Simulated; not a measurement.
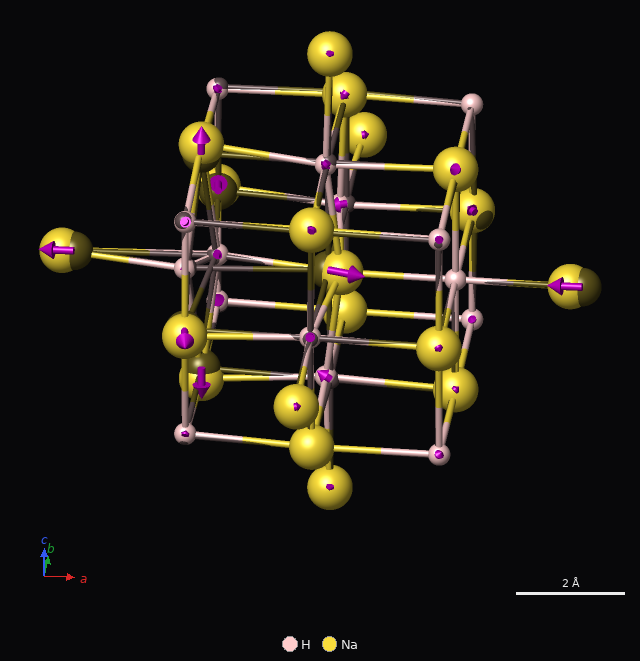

This is a relaxation of a defect cell of composition H33Na32 (cell charge +1). The starting structure is drawn faded, the final one solid; purple arrows show the displacements, 3 times their true length.

The picture is a ball-and-stick view of the atoms within 5.0 Å of the atom that moves most (axes of the cell of the calculation (origin shifted)), seen from a free direction.

All numbers below come from DFT, PBEsol, PAW, plane waves. (plane-wave cutoff 420 eV; k-point mesh 1 × 1 × 1; mesh shifted by (0.25, 0.25, 0.25); no spin polarisation; atoms relaxed in a fixed cell; force threshold 0.03 eV/Å; at most 80 steps)

Which element moves most?

Sodium: up to 0.25 Å, against 0.13 Å for hydrogen.

Describe the change and its energy.

A Na atom moves most: 0.25 Å along [3 −1 0]. By element the largest moves are Na 0.25 Å, H 0.13 Å. The cell stays as it was. Some distances before and after: H–Na 2.627 → 2.913 Å, H–Na 2.660 → 2.913 Å, H–Na 2.398 → 2.160 Å, H–Na 2.146 → 2.382 Å. Among the angles between lasting bonds that change: Na–H–Na 90.7° → 106.0°, Na–H–Na 88.5° → 102.9°, H–Na–H 178.8° → 165.4°. After 4 geometry steps the energy has fallen by 1.014 eV per cell of the calculation. The largest force component goes from 2.7 to 0.0017 eV/Å.

Limits of the set-up: the cell is charged, on a uniform background, and energies carry no finite-size correction.

Timing: the PBEsol relaxation behind this (65 atoms in its input) took 3.9 s of wall time on one NVIDIA GB300 GPU, with 8 threads of Arm Neoverse V2. Launch command: `dft run in.yaml --threads 8 --pin off --max-ram 118750MiB --runs-dir r --events-out ev --progress --plain --backend cuda --devices 0,`. The host was shared, so the time is rough. The program was a development build.
